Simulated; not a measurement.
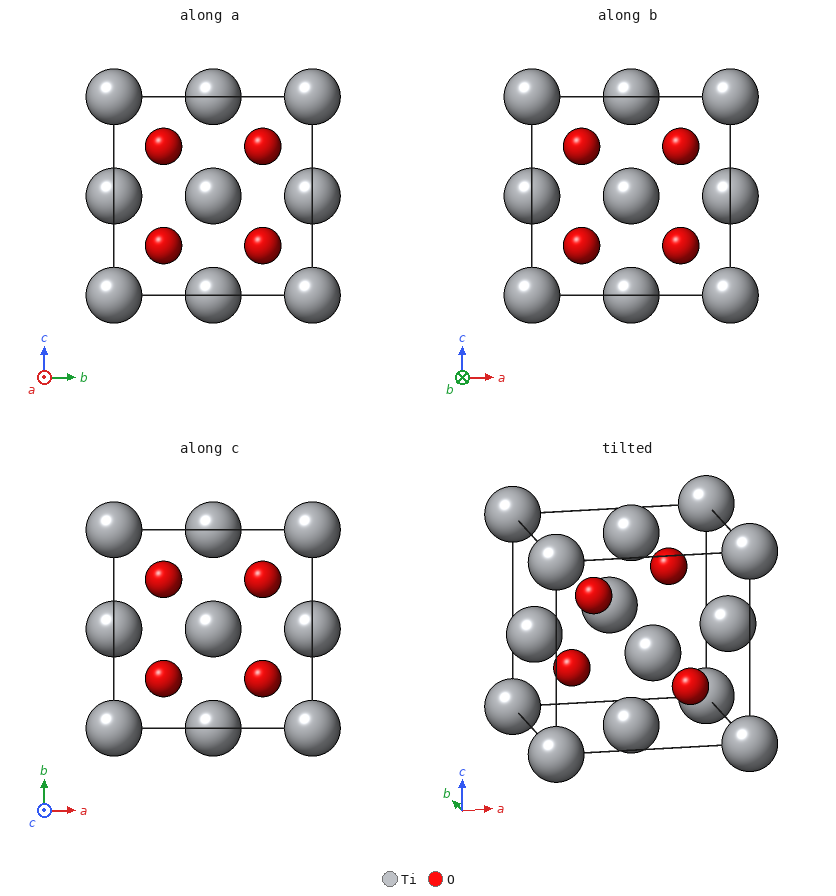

Crystal structure, spheres-only style, seen along the a axis, along the b axis, along the c axis and slightly off an axis. Thin lines show the conventional unit cell, with boundary atoms drawn in all their periodic places.

Lattice parameters: a = 4.9333 Å, b = 4.9333 Å, c = 4.9333 Å, α = 90.000°, β = 90.000°, γ = 90.000°.

### Convert the drawing into a CIF with its space group and independent sites.

```cif
data_structure
_symmetry_space_group_name_H-M 'F -4 3 m'
_symmetry_Int_Tables_number 216
_cell_length_a 4.9333
_cell_length_b 4.9333
_cell_length_c 4.9333
_cell_angle_alpha 90.000
_cell_angle_beta 90.000
_cell_angle_gamma 90.000
_cell_volume 120.06
loop_
_atom_site_label
_atom_site_type_symbol
_atom_site_symmetry_multiplicity
_atom_site_Wyckoff_symbol
_atom_site_fract_x
_atom_site_fract_y
_atom_site_fract_z
_atom_site_occupancy
Ti1 Ti 4 a 0.0000 0.0000 0.0000 1
O1 O 4 d 0.2500 0.2500 0.7500 1
```

The model was built from a structure type filled with these elements by a generator (whether the compound takes this form wasn't checked). Earlier steps of the study, as a rule a relaxation of our own, may have changed the cell and positions, so they can lie some per cent off the listed ones. It went into a calculation with the program.

The r2SCAN+U single point behind this (4 atoms in its input) took 58 s of wall time on one thread of AMD EPYC 9R45 (Zen 5), with a peak memory of 1.1 GiB. Launch command: `dft run input.yaml --threads 1 --pin off --max-ram 2560MiB --backend cpu --events-out ev --progress --plain --runs-dir out`. The host was shared, and the program was a development build.
